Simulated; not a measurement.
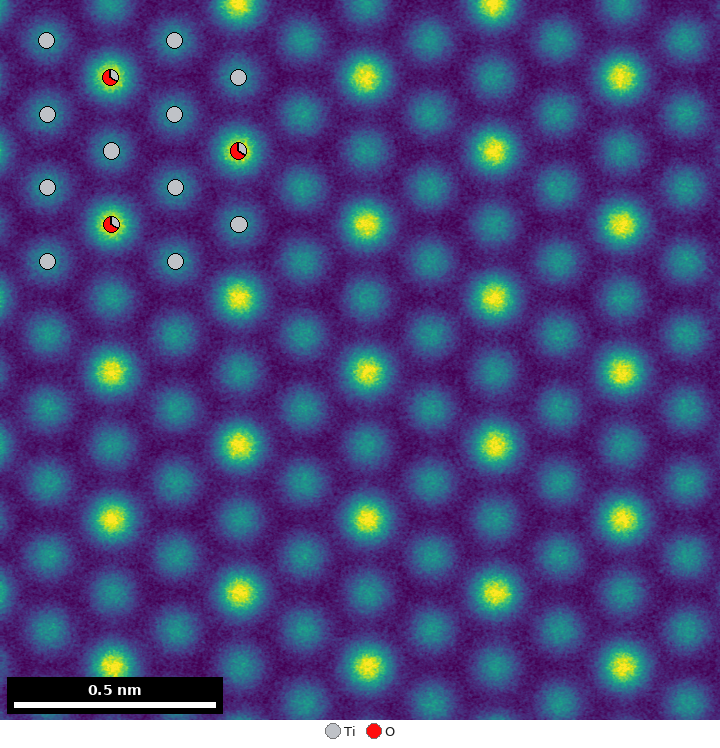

iDPC-like image of Ti2O (Pn-3m, No. 224) along [111]. Simulated as the projected potential of neutral atoms (B = 0.5 Å²) blurred by a 0.72 Å probe, the thin-sample limit of integrated differential phase contrast. Shot noise and a slight drift were added. Atomic positions: the geometry relaxed with the program, DFT PBE, scalar-relativistic, plane waves, PAW; the starting structure was generated, so it need not be a known form of this composition.

Coloured dots in one corner mark the columns of the model.

**Describe what the image shows.**

The columns repeat on a hexagonal net with a repeat of 3.67 Å (plane group p6mm). The brightest columns hold 1 Ti + 2 O per repeat; in falling brightness follow 1 Ti (about 50 %). Brightness is counted from the darkest point of the image. The shortest distance between visible columns is 1.83 Å in projection. Along the beam the structure repeats every 7.78 Å (by the cell; the image doesn't show it).

| column | atoms along the beam per repeat | peak brightness |
| --- | --- | --- |
| Ti + 2 O | 1 Ti, 2 O | 100 % |
| Ti | 1 Ti | 50 % |

Run time: the PBE cell relaxation behind this (6 atoms in its input) took 22 s on one thread (processor not recorded). The program was a development build.
